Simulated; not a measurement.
# BaCeO3 (perovskite): bands and what follows from them

Aim: the bands of BaCeO3 (perovskite) near the Fermi level, with what follows from them: effective masses and transport coefficients.

Method: DFT PBE, scalar-relativistic, plane waves, PAW.

5 further runs of the same task are left out: 1 that didn't finish, 4 set aside as unsound or not needed.

## 1. The starting structure

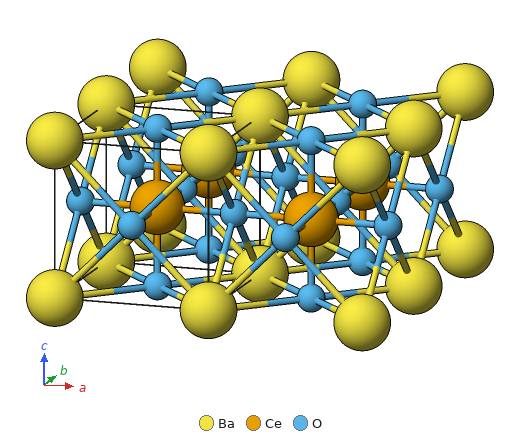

Start, viewed slightly off an axis; barium yellow, cerium amber, oxygen blue. 2×2×1 cells are drawn. Atoms on the faces are drawn again on the opposite ones.

Coordinates:

```cif
data_structure
_symmetry_space_group_name_H-M 'P 1'
_symmetry_Int_Tables_number 1
_cell_length_a 4.3770
_cell_length_b 4.3770
_cell_length_c 4.3770
_cell_angle_alpha 90.000
_cell_angle_beta 90.000
_cell_angle_gamma 90.000
_cell_volume 83.86
loop_
_atom_site_label
_atom_site_type_symbol
_atom_site_fract_x
_atom_site_fract_y
_atom_site_fract_z
_atom_site_occupancy
Ba1 Ba 0.00000 0.00000 0.00000 1
Ce1 Ce 0.50000 0.50000 0.50000 1
O1 O 0.00000 0.50000 0.50000 1
O2 O 0.50000 0.50000 0.00000 1
O3 O 0.50000 0.00000 0.50000 1
```

The cell is the measured one, not relaxed. At PBE, an earlier run found 7.89 GPa for this cell of 16.771 Å³/atom (6×6×6 mesh), gap on the mesh 2.39 eV. The cell is compressed at this level.

## 2. Bands on a fine mesh

input.yaml

```yaml
crystal:
  lattice:
    - [4.3769977271, 0.0, 0.0]
    - [0.0, 4.3769977271, 0.0]
    - [0.0, 0.0, 4.3769977271]
  atoms:
    - { symbol: Ba, position: [0.0, 0.0, 0.0] }
    - { symbol: Ce, position: [0.5, 0.5, 0.5] }
    - { symbol: O, position: [0.0, 0.5, 0.5] }
    - { symbol: O, position: [0.5, 0.5, 0.0] }
    - { symbol: O, position: [0.5, 0.0, 0.5] }
basis:
  ecutwfc: 420
  ecutrho_ratio: 4
kpoints:
  mp_grid: { grid: [6, 6, 6] }
hamiltonian:
  xc: pbe
scf:
  occupations: { method: gaussian, width: 0.05 }
output:
  forces: true
  stress: true
  eigenvalues: true
  eigenstates:
    nscf_kmesh: { grid: [10, 10, 10] }
    de_dk: true
    e_range: [-2.5, 4.885932481489]
  write_density: true
  write_potential: true
  elf: true
  volumetric_format: npy
```

The run is started by

```console
$ dft run input.yaml --threads 8 --pin off --max-ram 15360MiB --backend cpu --events-out ev --progress --plain --runs-dir out
```

Output (excerpt; [...] marks lines left out):

```text
Warning: RAYON_NUM_THREADS=8 ignored (pool sized by the plan → 8); use --threads N
band count auto-derived: 30 (N_el = 40.0; filled up to band 20; 25 by the electrons, moments and atoms)
[...]
Pseudopotentials: kind: paw
Pseudopotential: Ba, paw, valence charge 10, recommended cutoff 420 eV (normal), Ba.paw
Pseudopotential: Ce, paw, valence charge 12, recommended cutoff 420 eV (normal), Ce.paw
Pseudopotential: O, paw, valence charge 6, recommended cutoff 420 eV (normal), O.paw
Functional definition: PBE
[...]
Crystal: 5 atoms, lattice volume = 83.855 Å³
Basis set: ecut = 420 eV, 1647 PW (Γ), exchange–correlation on 60×60×60 points (8 copies of the dense FFT grid, shifted against one another)
Bands: 30, of which v1, the nominal top of the filled ones, is band 20 counted from 1 (19 counted from 0)
Symmetry: 48 space group operations
Space group: Pm-3m (ITA 221), of the structure as read, at distance tolerance 4.4e-5 Å
k-points: 20 of 216
[...]
SCF iter   1: F=—  HF=-14235.490007 eV  |F-HF|=—  |Δ(HF+E_count)|=         —  Δρ=3.45e-3  dr2=7.44e-3  ethr=1.77e-3  ⟨swp⟩=9.0  Hψ=3324  notcnv=0
[...]
SCF iter  10: F=-14235.490238 eV  HF=-14235.490238 eV  |F-HF|=0.00e0  |Δ(HF+E_count)|=  3.64e-12  Δρ=1.60e-8  dr2=3.86e-13  ethr=1.00e-12  ⟨swp⟩=5.2  Hψ=2270  notcnv=0
[...]
NSCF: frozen V_eff on 56 k-points
SCF converged after 10 iterations
Free energy (F): -14235.490238 eV
[...]
E sigma→0 (E₀):  -14235.490238 eV
Fermi energy:    11.048491 eV
[...]
--- Forces (eV/Å), atoms counted from 1 ---
  atom   1  Ba    -0.00000000    -0.00000000     0.00000000
  atom   2  Ce     0.00000000     0.00000000     0.00000000
  atom   3  O      0.00000000     0.00000000     0.00000000
  atom   4  O     -0.00000000    -0.00000000     0.00000000
  atom   5  O      0.00000000    -0.00000000    -0.00000000
[...]
--- Stress (GPa, compression-positive) ---
        7.890321       0.000000      -0.000000
       -0.000000       7.890321       0.000000
        0.000000       0.000000       7.890321
  P = ⅓ Tr σ = 7.8903 GPa (78.903 kbar)
--- Band table (eV; the first three rows and the last of 20) ---
[...]
--- Fermi surface from the table of eigenstates not read: on its mesh, or on one of the eight of every second point, the electrons fill whole bands (an insulator's do; a metal wants a denser output.eigenstates.nscf_kmesh) ---
```

It took 1.3 s on 8 threads of Arm Neoverse V2, shared host; peak memory 0.48 GiB.

This gives: volume 16.771 Å³/atom, pressure 7.89 GPa, mesh gap 2.39 eV.

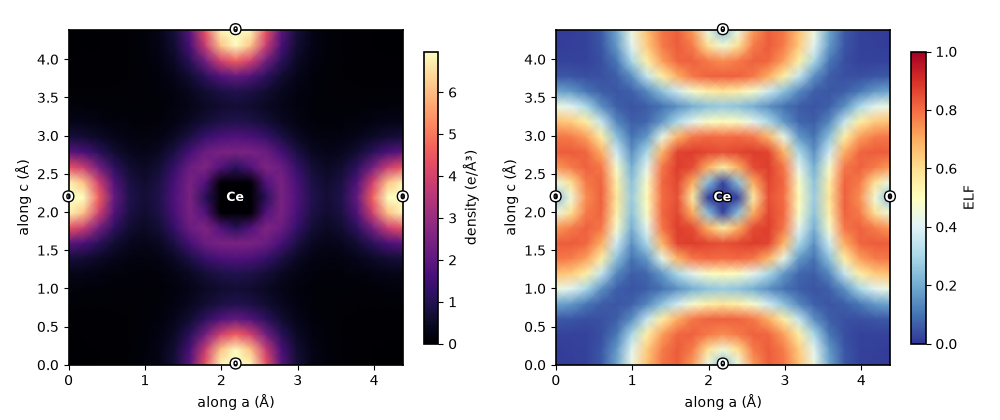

Density (left) and ELF (right) in a lattice plane of the grid's cell (edges 4.38 and 4.38 Å, at 0.500 of the third edge), which holds Ce and O. Only atoms in the plane are labelled. Both are smooth fields of the valence electrons: close to the nuclei they are not physical.

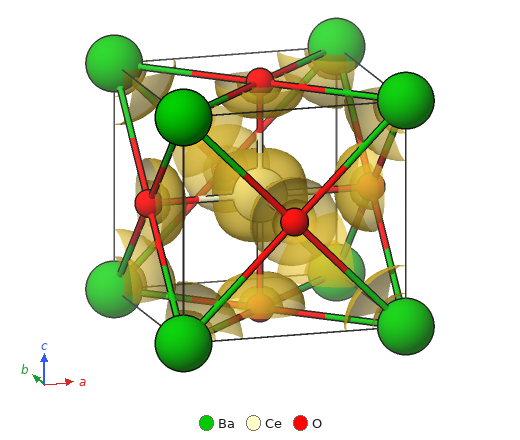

Surface of ELF = 0.76, drawn in one cell.

Outside the cores ELF peaks at 0.82 in the shell around O, 0.6 Å from O.

## 3. Levels about the band edges

input.yaml

```yaml
crystal:
  lattice:
    - [4.3769977271, 0.0, 0.0]
    - [0.0, 4.3769977271, 0.0]
    - [0.0, 0.0, 4.3769977271]
  atoms:
    - { symbol: Ba, position: [0.0, 0.0, 0.0] }
    - { symbol: Ce, position: [0.5, 0.5, 0.5] }
    - { symbol: O, position: [0.0, 0.5, 0.5] }
    - { symbol: O, position: [0.5, 0.5, 0.0] }
    - { symbol: O, position: [0.5, 0.0, 0.5] }
basis:
  ecutwfc: 420
  ecutrho_ratio: 4
kpoints:
  mp_grid: { grid: [6, 6, 6] }
hamiltonian:
  xc: pbe
scf:
  occupations: { method: gaussian, width: 0.05 }
output:
  forces: true
  stress: true
  eigenvalues: true
  eigenstates:
    kpoints:
      - [0.0, 0.0, 0.0]
      - [0.00835945, 0.0, 0.0]
      - [-0.00835945, 0.0, 0.0]
      - [0.0, 0.00835945, 0.0]
      - [0.0, -0.00835945, 0.0]
      - [0.0, 0.0, 0.00835945]
      - [0.0, 0.0, -0.00835945]
      - [0.005911024, 0.005911024, 0.0]
      - [-0.005911024, -0.005911024, 0.0]
      - [0.005911024, 0.0, 0.005911024]
      - [-0.005911024, 0.0, -0.005911024]
      - [0.0, 0.005911024, 0.005911024]
      - [0.0, -0.005911024, -0.005911024]
      - [0.004826331, 0.004826331, 0.004826331]
      - [-0.004826331, -0.004826331, -0.004826331]
      - [0.0, 0.0, -0.5]
      - [0.00835945, 0.0, -0.5]
      - [-0.00835945, 0.0, -0.5]
      - [0.0, 0.00835945, -0.5]
      - [0.0, -0.00835945, -0.5]
      - [0.0, 0.0, -0.49164055]
      - [0.0, 0.0, -0.50835945]
      - [0.005911024, 0.005911024, -0.5]
      - [-0.005911024, -0.005911024, -0.5]
      - [0.005911024, 0.0, -0.494088976]
      - [-0.005911024, 0.0, -0.505911024]
      - [0.0, 0.005911024, -0.494088976]
      - [0.0, -0.005911024, -0.505911024]
      - [0.004826331, 0.004826331, -0.495173669]
      - [-0.004826331, -0.004826331, -0.504826331]
    de_dk: true
    e_range: [-1.792959440934, 1.792961484281]
```

The run is started by

```console
$ dft run input.yaml --threads 8 --pin off --max-ram 15360MiB --backend cpu --events-out ev --progress --plain --runs-dir out
```

Output (excerpt; [...] marks lines left out):

```text
Warning: RAYON_NUM_THREADS=8 ignored (pool sized by the plan → 8); use --threads N
band count auto-derived: 30 (N_el = 40.0; filled up to band 20; 25 by the electrons, moments and atoms)
[...]
Pseudopotentials: kind: paw
Pseudopotential: Ba, paw, valence charge 10, recommended cutoff 420 eV (normal), Ba.paw
Pseudopotential: Ce, paw, valence charge 12, recommended cutoff 420 eV (normal), Ce.paw
Pseudopotential: O, paw, valence charge 6, recommended cutoff 420 eV (normal), O.paw
Functional definition: PBE
[...]
Crystal: 5 atoms, lattice volume = 83.855 Å³
Basis set: ecut = 420 eV, 1647 PW (Γ), exchange–correlation on 60×60×60 points (8 copies of the dense FFT grid, shifted against one another)
Bands: 30, of which v1, the nominal top of the filled ones, is band 20 counted from 1 (19 counted from 0)
Symmetry: 48 space group operations
[...]
SCF iter  10: F=-14235.490238 eV  HF=-14235.490238 eV  |F-HF|=0.00e0  |Δ(HF+E_count)|=  3.64e-12  Δρ=1.60e-8  dr2=3.86e-13  ethr=1.00e-12  ⟨swp⟩=5.2  Hψ=2270  notcnv=0
[...]
NSCF: frozen V_eff on 30 k-points
SCF converged after 10 iterations
Free energy (F): -14235.490238 eV
[...]
E sigma→0 (E₀):  -14235.490238 eV
Fermi energy:    11.048491 eV
[...]
--- Forces (eV/Å), atoms counted from 1 ---
  atom   1  Ba    -0.00000000    -0.00000000     0.00000000
  atom   2  Ce     0.00000000     0.00000000     0.00000000
  atom   3  O      0.00000000     0.00000000     0.00000000
  atom   4  O     -0.00000000    -0.00000000     0.00000000
  atom   5  O      0.00000000    -0.00000000    -0.00000000
[...]
--- Stress (GPa, compression-positive) ---
        7.890321       0.000000      -0.000000
       -0.000000       7.890321       0.000000
        0.000000       0.000000       7.890321
  P = ⅓ Tr σ = 7.8903 GPa (78.903 kbar)
--- Band table (eV; the first three rows and the last of 20) ---
[...]
```

Wall time 1.1 s (8 threads of Arm Neoverse V2, shared host); peak memory 0.48 GiB.

Result: volume 16.771 Å³/atom, pressure 7.89 GPa, gap on the mesh 2.39 eV.

## 4. Masses at the band edges

Effective masses from the curvatures, in electron masses (holes for the valence edge):

```csv
edge,band from the edge,degeneracy,x,y,z,[110],[111]
valence,1,3,3.63,3.63,3.63,3.63,1.04
valence,2,3,3.63,3.63,3.63,0.68,0.77
valence,3,3,0.33,0.33,0.33,0.55,0.77
conduction,1,1,7.89,7.89,12.04,7.89,8.91
```

The edges lie at k = (0.00, 0.00, 0.00) and (0.00, 0.00, -0.50).

## 5. States of the whole zone by energy, transport at constant relaxation time

input.yaml

```yaml
crystal:
  lattice:
    - [4.3769977271, 0.0, 0.0]
    - [0.0, 4.3769977271, 0.0]
    - [0.0, 0.0, 4.3769977271]
  atoms:
    - { symbol: Ba, position: [0.0, 0.0, 0.0] }
    - { symbol: Ce, position: [0.5, 0.5, 0.5] }
    - { symbol: O, position: [0.0, 0.5, 0.5] }
    - { symbol: O, position: [0.5, 0.5, 0.0] }
    - { symbol: O, position: [0.5, 0.0, 0.5] }
basis:
  ecutwfc: 420
  ecutrho_ratio: 4
kpoints:
  mp_grid: { grid: [6, 6, 6] }
hamiltonian:
  xc: pbe
scf:
  occupations: { method: gaussian, width: 0.05 }
output:
  forces: true
  stress: true
  eigenvalues: true
  states_by_energy: { minimum_broadening: 0.05 }
```

The run is started by

```console
$ dft run input.yaml --threads 8 --pin off --max-ram 15360MiB --backend cpu --events-out ev --progress --plain --runs-dir out
```

Output:

```text
Warning: RAYON_NUM_THREADS=8 ignored (pool sized by the plan → 8); use --threads N
band count auto-derived: 30 (N_el = 40.0; filled up to band 20; 25 by the electrons, moments and atoms)
Engine: dft, aarch64-unknown-linux-gnu
Pseudopotentials: kind: paw
Pseudopotential: Ba, paw, valence charge 10, recommended cutoff 420 eV (normal), Ba.paw
Pseudopotential: Ce, paw, valence charge 12, recommended cutoff 420 eV (normal), Ce.paw
Pseudopotential: O, paw, valence charge 6, recommended cutoff 420 eV (normal), O.paw
Functional definition: PBE
  parameter kappa = 0.804
  parameter beta = 0.06672455060314922
  exchange = pbe_x(kappa = kappa, mu = beta*pi^2/3)
  correlation = pbe_c(beta = beta)
Crystal: 5 atoms, lattice volume = 83.855 Å³
Basis set: ecut = 420 eV, 1647 PW (Γ), exchange–correlation on 60×60×60 points (8 copies of the dense FFT grid, shifted against one another)
Bands: 30, of which v1, the nominal top of the filled ones, is band 20 counted from 1 (19 counted from 0)
Symmetry: 48 space group operations
Space group: Pm-3m (ITA 221), of the structure as read, at distance tolerance 4.4e-5 Å
k-points: 20 of 216
Non-local potential: Ba, projectors of the file, l = 0: 3, l = 1: 2, l = 2: 2, l = 3: 2
Non-local potential: Ce, projectors of the file, l = 0: 3, l = 1: 2, l = 2: 2, l = 3: 3
Non-local potential: O, projectors of the file, l = 0: 2, l = 1: 2, l = 2: 1
PAW form: soft (Blöchl's): semilocal exchange-correlation on the pseudo side does not see the compensation charge
PAW one-centre angular grid: Ba, 194 points (default); XC on 64 Gauss nodes
PAW one-centre angular grid: Ce, 590 points (default); XC on 64 Gauss nodes
PAW one-centre angular grid: O, 110 points (default); XC on 64 Gauss nodes
Initial density: superposition of atomic densities (neutral atoms: chi_scale 0, normalization atom), corrected by the library's trained network
Initial wavefunctions: pseudopotential atomic-orbital guess
Functional: x = pbe(κ = 0.804, μ = 0.2195149727645171), c = pbe(β = 0.06672455060314922)
SCF iter   1: F=—  HF=-14235.490007 eV  |F-HF|=—  |Δ(HF+E_count)|=         —  Δρ=3.45e-3  dr2=7.44e-3  ethr=1.77e-3  ⟨swp⟩=9.0  Hψ=3324  notcnv=0
preconditioner: auto → Resta (q_TF=auto, 2.412 Å⁻¹)  ε∞=5.3  [insulator: Δε(μ)=2.454 eV  Ē_g=11.707 eV  σ=0.050 eV  W_gap=1.00  n_scr=18 (ndim 8)  ℏωp=24.3 eV  f_vac=0.003  D(μ)=0.00/eV (n_scr^D=0)  ε∞_Penn≈5.3]
SCF iter   2: F=—  HF=-14235.490267 eV  |F-HF|=—  |Δ(HF+E_count)|=   2.60e-4  Δρ=1.79e-3  dr2=1.97e-3  ethr=1.86e-5  ⟨swp⟩=2.0  Hψ=1282  notcnv=0  defer=9
SCF iter   3: F=—  HF=-14235.490556 eV  |F-HF|=—  |Δ(HF+E_count)|=   2.89e-4  Δρ=9.42e-4  dr2=5.43e-4  ethr=4.92e-6  ⟨swp⟩=2.0  Hψ=1043  notcnv=0  defer=9
SCF iter   4: F=—  HF=-14235.490462 eV  |F-HF|=—  |Δ(HF+E_count)|=   9.45e-5  Δρ=2.51e-4  dr2=2.90e-5  ethr=1.36e-6  ⟨swp⟩=2.0  Hψ=702  notcnv=0  defer=9
SCF iter   5: F=—  HF=-14235.490238 eV  |F-HF|=—  |Δ(HF+E_count)|=   2.24e-4  Δρ=5.42e-5  dr2=2.18e-6  ethr=7.24e-8  ⟨swp⟩=2.0  Hψ=911  notcnv=0  defer=9
SCF iter   6: F=—  HF=-14235.490238 eV  |F-HF|=—  |Δ(HF+E_count)|=   2.42e-7  Δρ=1.42e-5  dr2=1.89e-7  ethr=5.45e-9  ⟨swp⟩=2.1  Hψ=892  notcnv=0  defer=9
SCF iter   7: F=-14235.490238 eV  HF=-14235.490238 eV  |F-HF|=3.93e-9  |Δ(HF+E_count)|=   7.29e-8  Δρ=3.42e-6  dr2=9.96e-9  ethr=2.50e-10  ⟨swp⟩=9.0  Hψ=3024  notcnv=0
SCF 1 converged in 7 iterations: F = -14235.490238 eV  dr2 = 9.96e-9
NSCF: frozen V_eff on 8 k-points
SCF converged after 7 iterations
Free energy (F): -14235.490238 eV
Harris-Foulkes:  -14235.490238 eV  (|F-HF|=3.93e-9)
Internal energy: -14235.490238 eV  (E = F + TS)
E sigma→0 (E₀):  -14235.490238 eV
Fermi energy:    11.048546 eV
--- Per-component energies (eV) ---
  E_band       = -11.092104
  E_kinetic    = 1087.979851
  E_local      = -1718.453745  (includes V_loc(G=0)·N_el)
  E_nonlocal   = 137.910541
  E_hartree    = 631.052973
  E_xc         = -624.606888
  E_vxc        = -681.071526  (∫ρ·V_xc dr)
  E_paw        = -11169.864290  (= ΣΔE_a)
  E_vpaw       = -99.573531  (= ΣTr[D̂ρ^β])
  E_aug_tail   = 0.007224  (compensation charges beyond the density's cutoff)
  E_ewald      = -2579.515904
  E_smearing   = -0.000000  (= −TS)
  E_closure    = 0.000000  (closes the sum)
  Σ components = -14235.490238   (vs F -14235.490238, Δ=0.00e0)
--- Forces (eV/Å), atoms counted from 1 ---
  atom   1  Ba    -0.00000000     0.00000000     0.00000000
  atom   2  Ce     0.00000000     0.00000000     0.00000000
  atom   3  O      0.00000000     0.00000000     0.00000000
  atom   4  O      0.00000000    -0.00000000     0.00000000
  atom   5  O     -0.00000000    -0.00000000     0.00000000
  max |Σ_I F_I| component: 2.25e-29 eV/Å
--- Stress (GPa, compression-positive) ---
        7.890559       0.000000      -0.000000
        0.000000       7.890559       0.000000
       -0.000000       0.000000       7.890559
  P = ⅓ Tr σ = 7.8906 GPa (78.906 kbar)
--- Band table (eV; the first three rows and the last of 20) ---
  k-point 0: bands = ["-22.2874", "-16.5091", "-6.5700", "-6.5700", "-6.1338", "-5.6483", "-5.6483", "-5.6483", "-1.5683", "-1.5683", "-1.5683", "8.1630", "8.1630", "8.1630", "8.3009", "8.3009", "8.3009", "9.8556", "9.8556", "9.8556", "12.3214", "12.8550", "12.8550", "12.8550", "13.6461", "13.6461", "13.7677", "13.7677", "13.7677", "13.8886"]
  k-point 1: bands = ["-22.2784", "-16.5057", "-7.4474", "-6.5663", "-6.3079", "-5.6339", "-5.6339", "-4.3255", "-1.5728", "-1.5728", "-1.5430", "8.0215", "8.0457", "8.0457", "8.0768", "8.2156", "8.2156", "9.2333", "9.8041", "9.8041", "12.2983", "12.7243", "12.7243", "12.8400", "13.3734", "13.6919", "13.6919", "14.0067", "14.0101", "14.0586"]
  k-point 2: bands = ["-22.2602", "-16.4990", "-8.2732", "-6.5590", "-6.4017", "-5.6046", "-5.6046", "-2.7334", "-1.5824", "-1.5824", "-1.5029", "7.4116", "7.7689", "7.8640", "7.8640", "8.0152", "8.0152", "8.1087", "9.7201", "9.7201", "12.2587", "12.6016", "12.6016", "12.8260", "12.9869", "13.6770", "13.6770", "14.4951", "14.7492", "14.7948"]
  k-point 19: bands = ["-22.1819", "-16.4509", "-8.5557", "-8.5557", "-8.5557", "-1.9309", "-1.9309", "-1.9309", "-1.8795", "-1.8795", "-1.8795", "6.2640", "6.2640", "6.9654", "6.9654", "6.9654", "7.8459", "9.2303", "9.2303", "9.2303", "12.2469", "12.3792", "12.3792", "12.3792", "12.4331", "12.4331", "12.4331", "15.2375", "15.2375", "15.2375"]
```

Wall time 16 s (8 threads of Arm Neoverse V2, shared host); peak memory 1.1 GiB.

Read off: volume 16.771 Å³/atom, pressure 7.89 GPa, mesh gap 2.39 eV.

A script then sums the file of states by energy over Fermi windows, for rigid-band transport at a constant relaxation time τ. Negative carriers are holes, and the chemical potential counts from the run's Fermi level:

```csv
T (K),electrons added (10¹⁹ cm⁻³),chemical potential (eV),σ/τ xx (10²⁰/Ω m s),Seebeck xx (μV/K),Lorenz xx (10⁻⁸ V²/K²)
600,1,0.826,3.59e-05,-795,3.35
600,-1,-0.975,0.00259,605,2.03
600,10,0.945,0.000358,-597,3.36
600,-10,-1.096,0.0259,408,2.03
600,100,1.066,0.00353,-402,3.44
600,-100,-1.232,0.253,224,1.97
900,1,0.615,4.67e-05,-882,2.50
900,-1,-0.808,0.00248,659,1.61
900,10,0.794,0.000467,-684,2.49
900,-10,-0.988,0.0248,462,1.61
900,100,0.974,0.0047,-487,2.47
900,-100,-1.179,0.245,268,1.58
```

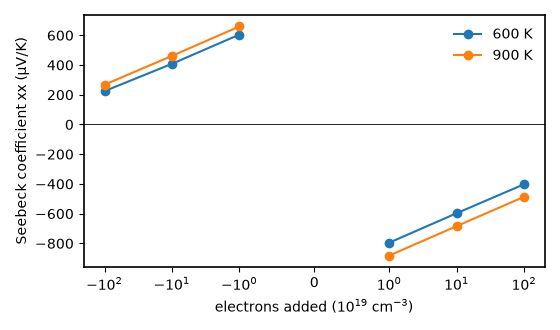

Seebeck coefficient against doping.

## 6. Results

| quantity | value |
| --- | --- |
| mass at the valence edge, x y z | 3.63 3.63 3.63 |
| mass at the conduction edge, x y z | 7.89 7.89 12.04 |
| largest S²σ/τ along x | at 900 K with 100 × 10¹⁹ cm⁻³ holes, S = 268 μV/K |

**Reading.** Electrons are heavier than the top holes: the harmonic means over x, y and z are 8.91 and 3.63. Among the cases computed, S²σ/τ along x is largest at 900 K for hole doping of 100 × 10¹⁹ cm⁻³. That is the edge of the range tried, not a located peak. The gap is the Kohn–Sham one, unshifted (where it is too small, thermally excited carriers are overstated). No U acts on the 4f shell, so its levels can lie too near the Fermi level. Spin–orbit coupling is left out, though the cell holds Ce; it splits the 4f levels.
